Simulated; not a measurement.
# BN: geometry relaxation (part 2 of 2)

BN (F-43m, 2 atoms in the cell); DFT, LDA, plane waves, PAW, no spin polarisation; cutoff 420 eV, 10×10×10 k-mesh, Fermi–Dirac smearing of 0.02 eV. The structure was built on a prototype by a generator. The geometry comes from this level: PBE.

Geometry of the input (Å; fractional positions):
```
0.0000  1.8123  1.8123
1.8123  0.0000  1.8123
1.8123  1.8123  0.0000
B  0.0000  0.0000  0.0000
N  0.2500  0.2500  0.2500
```

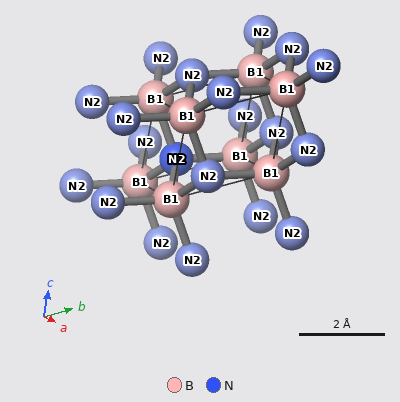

**Figure 1.** The geometry at step 2 of the log (ball-and-stick view of the cell of the calculation, seen slightly off an axis; neighbours outside the cell are drawn fainter; atoms are numbered from 1 in the order of the input).

**Log, continued**
```
relax step   4: F+E_penalty+E_count = -526.47170110 eV  Δ(F+E_penalty+E_count) = +5.810e-5 eV  max|allowed force component| = 1.226e-16 eV/Å  Δτ_max = 0.0000 Å  P = -0.004 GPa  Ω = 11.488 Å³  energy of the carried Pulay correction = +3.474e-3 eV  (3 SCF iters, dr2 threshold 1.76e-7 eV, accepted)
Initial wavefunctions: pseudopotential atomic-orbital guess (no wavefunctions were taken with the density)
iter 1 solved again at ethr=2.79e-8 eV; its pass at ethr=3.10e-3 eV (dr2=2.23e-6 eV) is discarded
SCF iter   1: F=—  HF=-526.468648 eV  |F-HF|=—  |Δ(HF+E_count)|=         —  Δρ=3.41e-4  dr2=2.02e-6  ethr=2.79e-8  ⟨swp⟩=3.2  Hψ=3581  notcnv=0
preconditioner: auto → none  [insulator: Δε(μ)=4.389 eV  Ē_g=20.239 eV  σ=0.020 eV  W_gap=1.00  n_scr=0 (ndim 8)  ℏωp=31.0 eV  f_vac=0.000  D(μ)=0.00/eV (n_scr^D=0)  ε∞_Penn≈3.3]
SCF iter   2: F=—  HF=-526.468649 eV  |F-HF|=—  |Δ(HF+E_count)|=   5.49e-7  Δρ=1.60e-4  dr2=4.52e-7  ethr=2.53e-8  ⟨swp⟩=2.5  Hψ=561  notcnv=0
SCF iter   3: F=—  HF=-526.468648 eV  |F-HF|=—  |Δ(HF+E_count)|=   2.60e-7  Δρ=5.40e-5  dr2=9.48e-8  ethr=5.65e-9  ⟨swp⟩=2.0  Hψ=510  notcnv=0
SCF iter   4: F=—  HF=-526.468648 eV  |F-HF|=—  |Δ(HF+E_count)|=   6.95e-9  Δρ=5.41e-6  dr2=8.84e-10  ethr=1.19e-9  ⟨swp⟩=2.6  Hψ=561  notcnv=0
SCF iter   5: F=-526.468648 eV  HF=-526.468648 eV  |F-HF|=5.68e-13  |Δ(HF+E_count)|=  1.53e-10  Δρ=3.84e-7  dr2=4.35e-12  ethr=1.00e-12  ⟨swp⟩=4.0  Hψ=1605  notcnv=0
SCF 5 converged in 5 iterations: F = -526.468648 eV  dr2 = 4.35e-12
relax step   5: F+E_penalty+E_count = -526.46864826 eV  Δ(F+E_penalty+E_count) = +3.053e-3 eV  max|allowed force component| = 1.735e-16 eV/Å  Δτ_max = 0.0000 Å  P = -0.454 GPa  Ω = 11.488 Å³  stress off target by 4.54e-1 GPa  SCF on the basis re-selected at this cell (its energy is not comparable with the rows above)  (5 SCF iters)
basis re-selected at this cell: Δ(F+E_penalty+E_count) = +3.053e-3 eV, ΔP = -0.450 GPa vs the last step (what re-selecting the basis moved, of the pressure what is left beyond the Pulay correction that the steps carried, after the strain that the cell walked since its last selection, with what the two solves' SCF thresholds leave and, on support functions, any second-order correction that the steps lacked; it is no measure of the basis error at this ecutwfc). This SCF's stress stands 4.54e-1 GPa from its target on what of the cell is left free (relax.cell.stress_tol is 5.00e-2 GPa) and its largest allowed force component is 1.73e-16 eV/Å (relax.f_tol is 5.00e-3 eV/Å): not within both, so this SCF does not close the relaxation
Crystal: 2 atoms, lattice volume = 11.476 Å³
iter 1 solved again at ethr=1.09e-7 eV; its pass at ethr=3.10e-3 eV (dr2=8.70e-6 eV) is discarded
SCF iter   1: F=—  HF=-526.468775 eV  |F-HF|=—  |Δ(HF+E_count)|=         —  Δρ=2.95e-4  dr2=8.48e-6  ethr=1.09e-7  ⟨swp⟩=1.0  Hψ=2642  notcnv=0
preconditioner: auto → none  [insulator: Δε(μ)=4.394 eV  Ē_g=20.256 eV  σ=0.020 eV  W_gap=1.00  n_scr=0 (ndim 8)  ℏωp=31.0 eV  f_vac=0.000  D(μ)=0.00/eV (n_scr^D=0)  ε∞_Penn≈3.3]
SCF iter   2: F=—  HF=-526.468772 eV  |F-HF|=—  |Δ(HF+E_count)|=   3.00e-6  Δρ=1.06e-4  dr2=9.57e-7  ethr=1.06e-7  ⟨swp⟩=2.5  Hψ=565  notcnv=0
SCF iter   3: F=-526.468771 eV  HF=-526.468771 eV  |F-HF|=6.39e-8  |Δ(HF+E_count)|=   3.27e-7  Δρ=3.40e-5  dr2=1.16e-7  ethr=2.50e-9  ⟨swp⟩=7.7  Hψ=1808  notcnv=0
SCF 6 converged in 3 iterations: F = -526.468771 eV  dr2 = 1.16e-7
relax step   6: F+E_penalty+E_count = -526.46877140 eV  Δ(F+E_penalty+E_count) = -1.231e-4 eV  max|allowed force component| = 1.538e-16 eV/Å  Δτ_max = 0.0000 Å  P = -0.008 GPa  Ω = 11.476 Å³  energy of the carried Pulay correction = +1.051e-4 eV  (3 SCF iters, dr2 threshold 2.00e-7 eV, accepted)
iter 1 solved again at ethr=4.49e-9 eV; its pass at ethr=3.10e-3 eV (dr2=3.59e-7 eV) is discarded
SCF iter   1: F=—  HF=-526.468771 eV  |F-HF|=—  |Δ(HF+E_count)|=         —  Δρ=3.40e-5  dr2=1.16e-7  ethr=4.49e-9  ⟨swp⟩=3.0  Hψ=3641  notcnv=0
preconditioner: auto → none  [insulator: Δε(μ)=4.392 eV  Ē_g=20.255 eV  σ=0.020 eV  W_gap=1.00  n_scr=0 (ndim 8)  ℏωp=31.0 eV  f_vac=0.000  D(μ)=0.00/eV (n_scr^D=0)  ε∞_Penn≈3.3]
SCF iter   2: F=—  HF=-526.468771 eV  |F-HF|=—  |Δ(HF+E_count)|=   3.53e-8  Δρ=1.52e-5  dr2=1.62e-8  ethr=1.45e-9  ⟨swp⟩=2.1  Hψ=556  notcnv=0
SCF iter   3: F=—  HF=-526.468771 eV  |F-HF|=—  |Δ(HF+E_count)|=   3.69e-9  Δρ=5.49e-6  dr2=2.99e-9  ethr=2.03e-10  ⟨swp⟩=2.0  Hψ=561  notcnv=0
SCF iter   4: F=—  HF=-526.468771 eV  |F-HF|=—  |Δ(HF+E_count)|=  8.05e-10  Δρ=1.02e-6  dr2=4.01e-11  ethr=3.74e-11  ⟨swp⟩=2.3  Hψ=565  notcnv=0
SCF iter   5: F=-526.468771 eV  HF=-526.468771 eV  |F-HF|=0.00e0  |Δ(HF+E_count)|=  1.14e-12  Δρ=3.03e-8  dr2=3.06e-14  ethr=1.00e-12  ⟨swp⟩=4.9  Hψ=1217  notcnv=0
SCF 7 converged in 5 iterations: F = -526.468771 eV  dr2 = 3.06e-14
relax step   7: F+E_penalty+E_count = -526.46877143 eV  Δ(F+E_penalty+E_count) = -2.417e-8 eV  max|allowed force component| = 1.434e-16 eV/Å  Δτ_max = 0.0000 Å  P = -0.009 GPa  Ω = 11.476 Å³  stress off target by 8.72e-3 GPa  SCF on the basis re-selected at this cell (its energy is not comparable with the rows above)  (5 SCF iters)
basis re-selected at this cell: Δ(F+E_penalty+E_count) = -2.417e-8 eV, ΔP = -0.001 GPa vs the last step (what re-selecting the basis moved, of the pressure what is left beyond the Pulay correction that the steps carried, after the strain that the cell walked since its last selection, with what the two solves' SCF thresholds leave and, on support functions, any second-order correction that the steps lacked; it is no measure of the basis error at this ecutwfc). This SCF's stress stands 8.72e-3 GPa from its target on what of the cell is left free (relax.cell.stress_tol is 5.00e-2 GPa) and its largest allowed force component is 1.43e-16 eV/Å (relax.f_tol is 5.00e-3 eV/Å): within both
SCF converged after 5 iterations
Free energy (F): -526.468771 eV
Harris-Foulkes:  -526.468771 eV  (|F-HF|=0.00e0)
Internal energy: -526.468771 eV  (E = F + TS)
E sigma→0 (E₀):  -526.468771 eV
Fermi energy:    13.588953 eV
--- Per-component energies (eV) ---
  E_band       = 27.371725
  E_kinetic    = 186.870626
  E_local      = -173.755629  (includes V_loc(G=0)·N_el)
  E_nonlocal   = 58.778246
  E_hartree    = 47.868674
  E_xc         = -92.987796
  E_vxc        = -116.099081  (∫ρ·V_xc dr)
  E_paw        = -191.533970  (= ΣΔE_a)
  E_vpaw       = -24.159885  (= ΣTr[D̂ρ^β])
  E_aug_tail   = 0.000098  (compensation charges beyond the density's cutoff)
  E_ewald      = -361.834900
  E_core_change = 0.125878  (= ΣΔE_core)
  E_smearing   = -0.000000  (= −TS)
  E_closure    = 0.000000  (closes the sum)
  Σ components = -526.468771   (vs F -526.468771, Δ=0.00e0)
--- Forces (eV/Å), atoms counted from 1 ---
  atom   1  B      0.00000000     0.00000000    -0.00000000
  atom   2  N     -0.00000000    -0.00000000    -0.00000000
  max |Σ_I F_I| component: 3.03e-16 eV/Å
--- Stress (GPa, compression-positive) ---
       -0.008725       0.000000       0.000000
       -0.000000      -0.008725       0.000000
        0.000000       0.000000      -0.008725
  P = ⅓ Tr σ = -0.0087 GPa (-0.087 kbar)
--- Band table (eV; the first three rows and the last of 47) ---
  k-point 0: bands = ["-9.0136", "11.3932", "11.3932", "11.3932", "20.2229", "20.2229", "20.2229", "22.2697"]
  k-point 1: bands = ["-8.7639", "10.1069", "11.1269", "11.1269", "20.5731", "20.6182", "20.6182", "22.9983"]
  k-point 2: bands = ["-8.0275", "7.3478", "10.5360", "10.5360", "21.0798", "21.4318", "21.4318", "24.5378"]
  k-point 46: bands = ["-2.8600", "3.3702", "4.6027", "4.7689", "20.1412", "24.5395", "25.7522", "27.6618"]
--- Relaxed structure (5 steps of the walk, 5 accepted, 2 SCFs on fresh bases) ---
  F+E_penalty+E_count = -526.46877143 eV   max|allowed force component| = 1.434e-16 eV/Å   (the final SCF, on the basis selected at the relaxed cell)
  cell:  # Å, volume = 11.4758 Å³
    - [6.592128352837834e-34, 1.790264716373346, 1.790264716373346]
    - [1.790264716373346, 9.95188007230753e-34, 1.790264716373346]
    - [1.790264716373346, 1.790264716373346, 1.0684349016757107e-33]
  atoms:
    - { symbol: B, position: [-4.361581843681827e-34, 2.590381094978547e-34, 4.3173018249642455e-34] }
    - { symbol: N, position: [0.25, 0.25, 0.25] }
```

**File rho_z.tsv**
```
# z_ang	rho[e/angstrom^3]
# format = dft-planar-average/11
# lattice	0.000000000	1.790264716	1.790264716
# lattice	1.790264716	0.000000000	1.790264716
# lattice	1.790264716	1.790264716	0.000000000
# sites	2
# site	5	0.000000000	-0.000000000	-0.000000000
# site	7	0.895132358	0.895132358	0.895132358
0.000000	7.472564e-1
0.140656	9.200134e-1
0.281313	1.072341e0
0.421969	1.158921e0
0.562626	1.160264e0
0.703282	1.091630e0
0.843939	9.798692e-1
0.984595	8.407400e-1
1.125252	6.885651e-1
1.265908	5.488213e-1
1.406565	4.429094e-1
1.547221	3.750727e-1
1.687878	3.413340e-1
1.828534	3.373328e-1
1.969191	3.590650e-1
2.109847	4.059918e-1
2.250504	4.824856e-1
2.391160	5.955672e-1
```

**File v_z.tsv**
```
# z_ang	v_es[eV]	v_tot[eV]
# format = dft-planar-average/11
# xc	lda
# density_cutoff_ev	1680
# datasets	B=:simpson_from_first_knot:soft:shift=-760788	N=:simpson_from_first_knot:soft:shift=-528844
# lattice	0.000000000	1.790264716	1.790264716
# lattice	1.790264716	0.000000000	1.790264716
# lattice	1.790264716	1.790264716	0.000000000
# sites	2
# site	5	0.000000000	-0.000000000	-0.000000000
# site	7	0.895132358	0.895132358	0.895132358
0.000000	-4.077696e0	-1.839198e1
0.140656	-5.992618e0	-2.094377e1
0.281313	-6.976797e0	-2.228671e1
0.421969	-6.771539e0	-2.215259e1
0.562626	-5.367846e0	-2.056790e1
0.703282	-3.062696e0	-1.787699e1
0.843939	-2.524992e-1	-1.452118e1
0.984595	2.802419e0	-1.080492e1
1.125252	5.932928e0	-6.945114e0
1.265908	8.759862e0	-3.384225e0
1.406565	1.072504e1	-7.706918e-1
1.547221	1.147493e1	4.404180e-1
1.687878	1.090963e1	7.678913e-2
1.828534	9.239559e0	-1.668541e0
1.969191	6.716519e0	-4.525922e0
2.109847	3.843349e0	-7.973585e0
2.250504	1.080292e0	-1.151577e1
2.391160	-1.598855e0	-1.507942e1
```

**Trajectory as extended XYZ (Å, eV, eV/Å), 7 frames, from step=1 to step=7**
```
2
Lattice="0.0000 1.8123 1.8123 1.8123 0.0000 1.8123 1.8123 1.8123 0.0000" Properties=species:S:1:pos:R:3:forces:R:3 step=1 energy=-526.44989 pressure_GPa=-13.77
B     0.0000    0.0000    0.0000    0.0000   0.0000   0.0000
N     0.9061    0.9061    0.9061    0.0000   0.0000   0.0000
2
Lattice="0.0000 1.7995 1.7995 1.7995 0.0000 1.7995 1.7995 1.7995 0.0000" Properties=species:S:1:pos:R:3:forces:R:3 step=2 energy=-526.46726 pressure_GPa=-5.78
B     0.0000    0.0000    0.0000    0.0000   0.0000   0.0000
N     0.8998    0.8998    0.8998    0.0000   0.0000   0.0000
2
Lattice="0.0000 1.7905 1.7905 1.7905 0.0000 1.7905 1.7905 1.7905 0.0000" Properties=species:S:1:pos:R:3:forces:R:3 step=3 energy=-526.47176 pressure_GPa=0.27
B     0.0000    0.0000    0.0000    0.0000   0.0000   0.0000
N     0.8953    0.8953    0.8953    0.0000   0.0000   0.0000
2
Lattice="0.0000 1.7909 1.7909 1.7909 0.0000 1.7909 1.7909 1.7909 0.0000" Properties=species:S:1:pos:R:3:forces:R:3 step=4 energy=-526.47170 pressure_GPa=-0.00
B     0.0000    0.0000    0.0000    0.0000   0.0000   0.0000
N     0.8955    0.8955    0.8955    0.0000   0.0000   0.0000
2
Lattice="0.0000 1.7909 1.7909 1.7909 0.0000 1.7909 1.7909 1.7909 0.0000" Properties=species:S:1:pos:R:3:forces:R:3 step=5 energy=-526.46865 pressure_GPa=-0.45
B     0.0000    0.0000    0.0000    0.0000   0.0000   0.0000
N     0.8955    0.8955    0.8955    0.0000   0.0000   0.0000
2
Lattice="0.0000 1.7903 1.7903 1.7903 0.0000 1.7903 1.7903 1.7903 0.0000" Properties=species:S:1:pos:R:3:forces:R:3 step=6 energy=-526.46877 pressure_GPa=-0.01
B     0.0000    0.0000    0.0000    0.0000   0.0000   0.0000
N     0.8951    0.8951    0.8951    0.0000   0.0000   0.0000
2
Lattice="0.0000 1.7903 1.7903 1.7903 0.0000 1.7903 1.7903 1.7903 0.0000" Properties=species:S:1:pos:R:3:forces:R:3 step=7 energy=-526.46877 pressure_GPa=-0.01
B     0.0000    0.0000    0.0000    0.0000   0.0000   0.0000
N     0.8951    0.8951    0.8951    0.0000   0.0000   0.0000
```

**Results in brief**

- outcome: converged
- space group (tolerance 0.01 Å): F-43m (216)
- electrons treated: 8
- free energy: −526.4688 eV
- Fermi energy: 13.589 eV
- gap on the k-point mesh: 4.39 eV
- pressure: −0.01 GPa
- final volume: 11.48 Å³
- largest force (length of the vector) at the end: under 0.001 eV/Å
- final cell: a = 2.532 Å, b = 2.532 Å, c = 2.532 Å, α = 60.00°, β = 60.00°, γ = 60.00°
- hardware: 4 threads of Arm Neoverse V2, 24 GiB of memory available, shared host
- wall time: 1.3 s (CPU time 3.8 s)
- peak memory: 0.27 GiB
